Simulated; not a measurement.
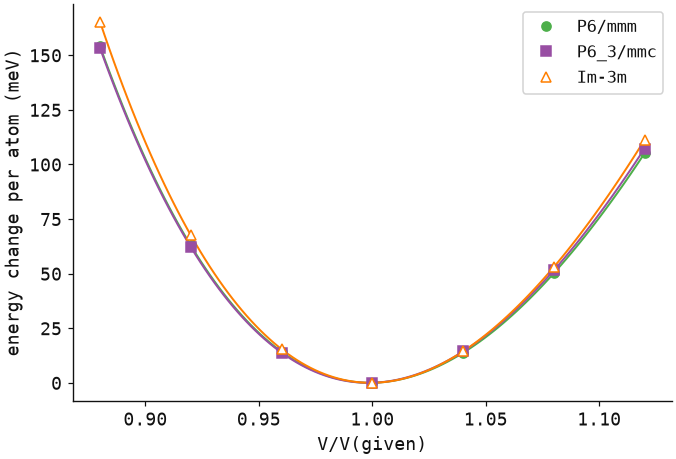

The figure shows the energy change per atom against V/V(given), with one curve for each structure, for Cr. Each energy curve has its own zero, so the curves don't rank the structures.

Calculation: plane-wave DFT, scalar-relativistic PAW made under PBE with cores redone for the functional, no dispersion; the given relaxed cell is scaled uniformly, energy at zero smearing counts from the unscaled cell, pressure at the given Fermi-Dirac smearing is positive in compression. Level: PBE, no spin polarisation.

wave cutoff 420 eV; smearing width 0.1 eV.

Settings that differ: P6/mmm: k mesh 10×10×15; P6_3/mmc: k mesh 24×24×12; Im-3m: k mesh 25×25×25; V(given) differs: P6/mmm 11.85 Å³/atom, P6_3/mmc 11.93 Å³/atom, Im-3m 11.56 Å³/atom.

Give the values behind the plot as a table.

P6/mmm:
```csv
V/V(given),energy change per atom (meV)
0.88,154
0.92,63
0.96,14
1.00,0
1.04,14
1.08,50
1.12,105
```

P6_3/mmc:
```csv
V/V(given),energy change per atom (meV)
0.88,153
0.92,62
0.96,14
1.00,0
1.04,14
1.08,52
1.12,107
```

Im-3m:
```csv
V/V(given),energy change per atom (meV)
0.88,165
0.92,68
0.96,15
1.00,0
1.04,14
1.08,53
1.12,111
```

Note: held non-magnetic: a magnetic state may lie lower.

Timing: 21 timed runs behind this (PBE equation of state) took 5.1 to 31 s of wall time each (median 6.9 s), on one thread (processor not recorded). The program was a development build.
